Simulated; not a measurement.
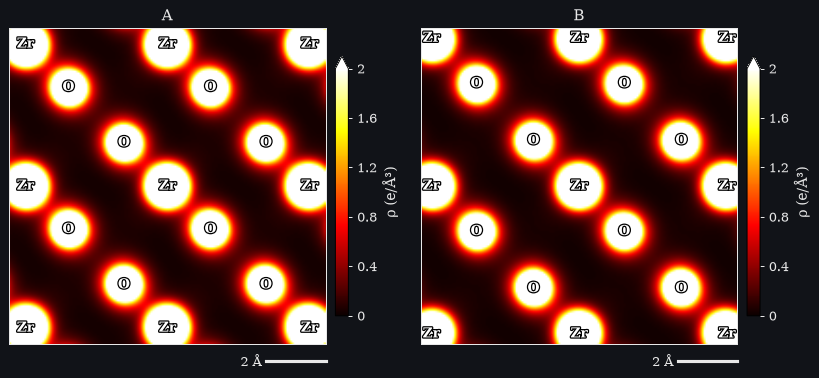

ZrO₂. The valence electron density of two cells that differ in size, on the (001) plane of each (indices in the axes of the calculation cell), at one length scale and on one colour scale: B has 13.7 Å³ an atom and A 12.1.

Space group P4₂/mnm; started from the rutile prototype, which need not be the ambient phase.

All numbers below come from DFT, PBE, plane waves, PAW.

In a PAW calculation such maps are meaningful between the atoms, not at the nuclei.

> What changes from the larger cell to the smaller?

From the larger cell to the smaller, one Zr–O contact goes from 2.16 to 2.06 Å, and the density at its midpoint from 0.58 to 0.74 e/Å³; the pressure goes from −8 to 18 GPa; the Kohn–Sham gap goes from 3.4 eV to 3.8 eV.

Time and hardware: of two timed runs behind this (PBE single point; inputs of 6 atoms), the shorter needed 2.5 s of wall time and the longer 3.1 s, on 2 threads of AMD EPYC 7R13 (Zen 3). The hosts were shared, and the program was a development build.
